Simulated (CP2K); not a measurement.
# A series of single points on CrN

System: CrN (Pm-3m, 2 atoms in the cell).
Method: Kohn-Sham DFT of a periodic cell, PBEsol, GTH-PBE with UZH-TZVP basis (short-range sets on d metals), spin-polarised (CP2K 2026.2).

The 6 runs differ only in the geometry, by an even scaling of the cell at fixed fractional positions. The structure was built on a prototype by a generator; it need not be a known phase.

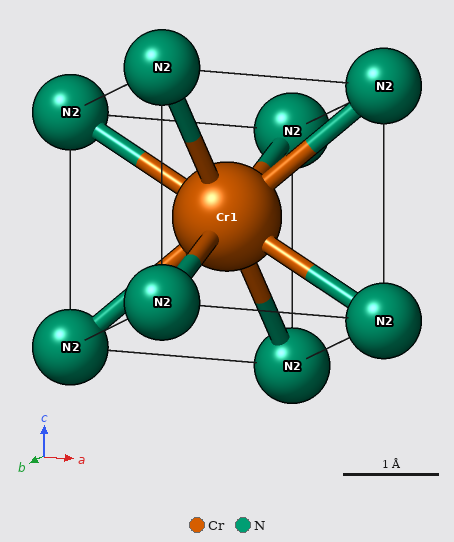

Figure 1. The structure of run 4 (ball-and-stick view of the cell of the calculation, seen at an oblique angle; atoms are numbered from 1 in the order of the input). An atom can appear more than once, as a periodic image.

**Input of run 4**
```
&GLOBAL
  PROJECT crn_eos
  RUN_TYPE ENERGY_FORCE
  PRINT_LEVEL LOW
&END GLOBAL
&FORCE_EVAL
  METHOD QS
  STRESS_TENSOR ANALYTICAL
  &DFT
    BASIS_SET_FILE_NAME BASIS_MOLOPT_UCL
    BASIS_SET_FILE_NAME BASIS_MOLOPT_UZH
    POTENTIAL_FILE_NAME GTH_POTENTIALS
    UKS T
    MULTIPLICITY 4
    WFN_RESTART_FILE_NAME previous-RESTART.kp
    &MGRID
      CUTOFF 500
      REL_CUTOFF 60
      NGRIDS 5
    &END MGRID
    &QS
      METHOD GPW
      EPS_DEFAULT 1.0E-9
    &END QS
    &KPOINTS
      SCHEME MONKHORST-PACK 11 11 11
      GAMMA_CENTERED T
      SYMMETRY T
      SYMMETRY_BACKEND SPGLIB
    &END KPOINTS
    &SCF
      SCF_GUESS RESTART
      EPS_SCF 1.0E-6
      MAX_SCF 150
      ADDED_MOS 13 16
      CHOLESKY OFF
      EPS_EIGVAL 1.0E-7
      &DIAGONALIZATION ON
        ALGORITHM STANDARD
      &END DIAGONALIZATION
      &MIXING ON
        METHOD PULAY_MIXING
        ALPHA 0.4
        BETA 1.5
        NBUFFER 6
      &END MIXING
      &SMEAR ON
        METHOD FERMI_DIRAC
        ELECTRONIC_TEMPERATURE [K] 580.226
      &END SMEAR
    &END SCF
    &XC
      &XC_FUNCTIONAL
        &PBE
          PARAMETRIZATION PBESOL
        &END PBE
      &END XC_FUNCTIONAL
    &END XC
    &PRINT
      &KPOINTS ON
      &END KPOINTS
      &MULLIKEN ON
      &END MULLIKEN
      &MO ON
        ENERGIES T
        OCCUPATION_NUMBERS T
        &EACH
          QS_SCF 0
        &END EACH
        ADD_LAST NUMERIC
      &END MO
    &END PRINT
  &END DFT
  &SUBSYS
    &CELL
      ABC 2.5253043252 2.5253043252 2.5253043252
      ALPHA_BETA_GAMMA 90.0000000000 90.0000000000 90.0000000000
      PERIODIC XYZ
    &END CELL
    &COORD
      SCALED
      Cr  0.5000000000 0.5000000000 0.5000000000
      N   0.0000000000 0.0000000000 0.0000000000
    &END COORD
    &KIND Cr
      BASIS_SET TZVP-MOLOPT-SR-GTH-q14
      POTENTIAL GTH-PBE-q14
      MAGNETIZATION 3.0
    &END KIND
    &KIND N
      BASIS_SET TZVP-MOLOPT-PBE-GTH-q5
      POTENTIAL GTH-PBE-q5
      POTENTIAL_FILE_NAME POTENTIAL_UZH
    &END KIND
    &PRINT
      &ATOMIC_COORDINATES ON
      &END ATOMIC_COORDINATES
      &CELL ON
      &END CELL
    &END PRINT
  &END SUBSYS
  &PRINT
    &FORCES ON
    &END FORCES
    &STRESS_TENSOR ON
    &END STRESS_TENSOR
  &END PRINT
&END FORCE_EVAL
```

Command:
```bash
OMP_NUM_THREADS=1 cp2k.psmp -i crn_eos.inp -o crn_eos.out
```

Run 2 differs from it as follows:
```diff
-      ABC 2.5253043252 2.5253043252 2.5253043252
+      ABC 2.4747846275 2.4747846275 2.4747846275
```

**Results, with one run withheld**

| run | volume per atom (Å³) | free energy per atom, from the lowest run given (meV) | pressure (GPa) |
| --- | --- | --- | --- |
| 1 | 7.421 | 7.01 | 11.46 |
| 2 | 7.578 | ? | ? |
| 3 | 7.736 | 0.00 | −3.72 |
| 4 | 8.052 | 19.22 | −15.29 |
| 5 | 8.210 | 36.74 | −20.20 |
| 6 | 8.368 | 58.87 | −24.63 |

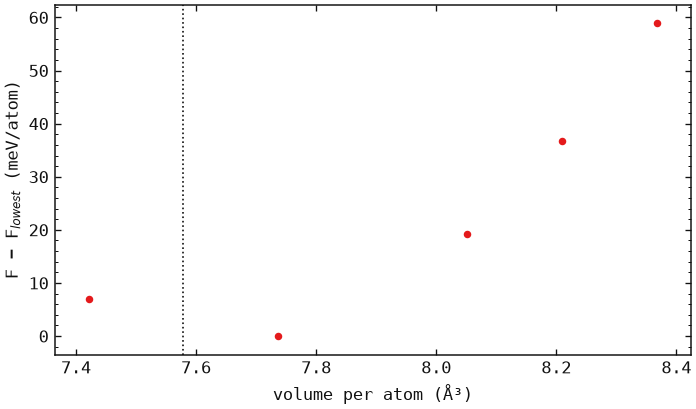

Figure 2. Free energy per atom of the runs given; the dotted line marks run 2.

Fit the runs given and predict run 2.

A cubic polynomial in V^(−2/3) (the Birch–Murnaghan form), fitted to the 5 runs given, misses them by at most 0.03 meV per atom. With x = V^(−2/3) − 0.25115 Å⁻², it reads F = 10.151 − 3465.8 x + 2.6722e+05 x² + 5.3492e+05 x³ (meV per atom). At run 2 it gives −0.16 meV per atom, and the run itself gives −0.23. The slope of the fit gives a pressure −dF/dV of 3.43 GPa there, and the run prints 3.40 GPa. The fit has its minimum at 7.652 Å³ per atom, where V d²F/dV² gives 342 GPa: the bulk modulus at this level, since symmetry fixes the shape and the positions.

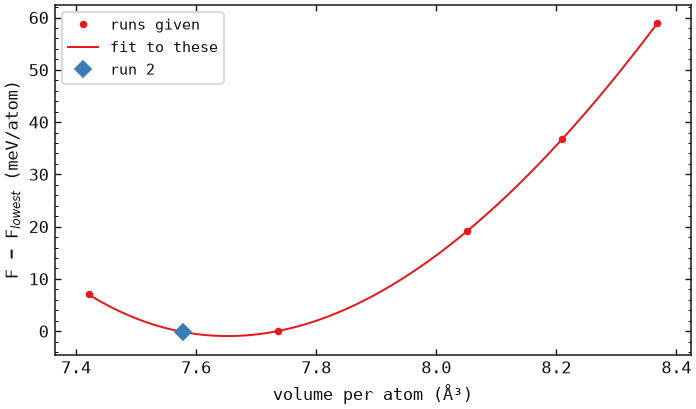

Figure 3. The fit and the withheld run.

**Some lines of the output (run 2)**
```
[...]
 CELL_REF| Volume [angstrom^3]:                                        15.156964
                        Smear method:                                FERMI_DIRAC
  Step     Update method      Time    Convergence         Total energy    Change
  Fermi energy:                                                 0.61771146734534
  Total energy:                                               -96.64128849275389
  Total energy (extrapolated to T->0):                        -96.64111265852929
 MO| E(Fermi):            0.617711 a.u.         16.808784 eV
 MO| Band gap:            0.383769 a.u.         10.442897 eV
 MO| Band gap:            0.305054 a.u.          8.300954 eV
 MO| Band gap:            0.191489 a.u.          5.210694 eV
 MO| Band gap:            0.076441 a.u.          2.080073 eV
 MO| Band gap:            0.019170 a.u.          0.521637 eV
 MO| Band gap:            0.057295 a.u.          1.559064 eV
 MO| Band gap:            0.264648 a.u.          7.201432 eV
```

Run times: 6 timed runs behind this (PBEsol single point; inputs of 2 atoms) took 2 to 7.7 min of wall time each (median 3.5 min), on one thread of Arm Neoverse V2. The hosts were shared with other jobs, which can slow a run.
